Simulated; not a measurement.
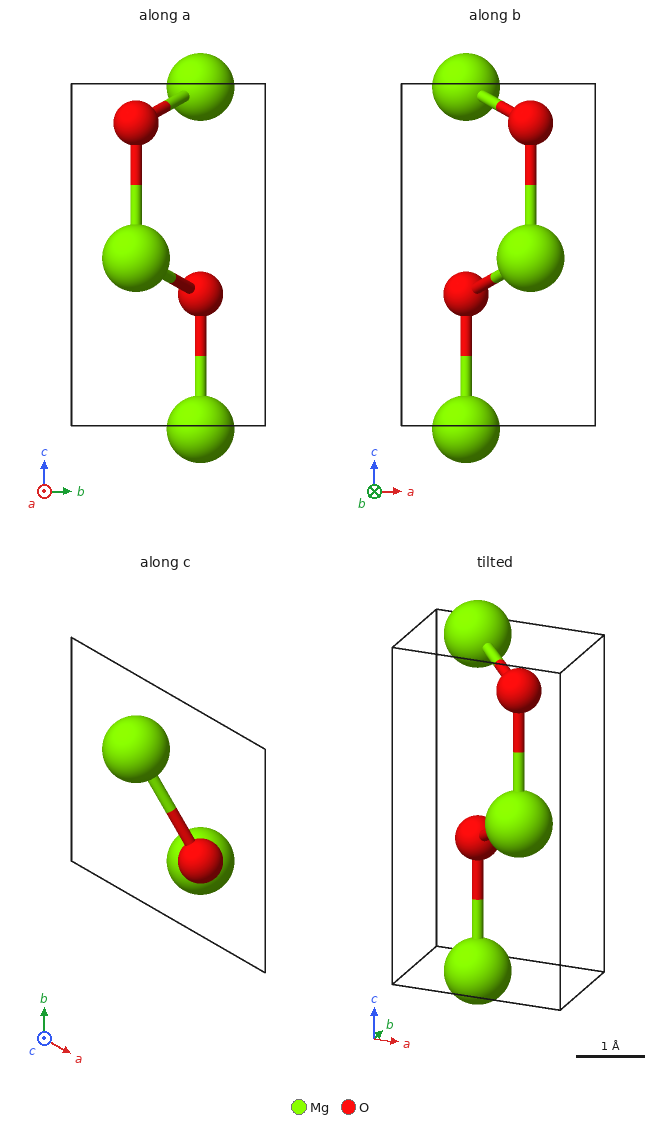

Crystal structure, ball-and-stick style, seen along the a axis, along the b axis, along the c axis and slightly off an axis. One conventional unit cell is framed, with atoms on its boundary repeated.

Lattice parameters: a = 3.288 Å, b = 3.288 Å, c = 5.034 Å, α = 90.00°, β = 90.00°, γ = 120.00°.

> From the views, write a table of Wyckoff sites, with free fractional coordinates to two decimals.

Space group P6_3mc (No. 186).
```
atom  site       x       y     z
  Mg    2b  0.3333  0.6667  0.99
   O    2b  0.3333  0.6667  0.38
```

Origin of the cell: a structure type filled with these elements by a generator (whether the compound takes this form wasn't checked). Earlier steps of the study may have refined or changed the cell and positions. It was the input of a calculation with the program.

The run behind this (4 atoms in its input) took 3.9 min (wall time) on 2 threads of Arm Neoverse V1, with a peak memory of 0.59 GiB. The host was shared with other jobs. The program was a development build.
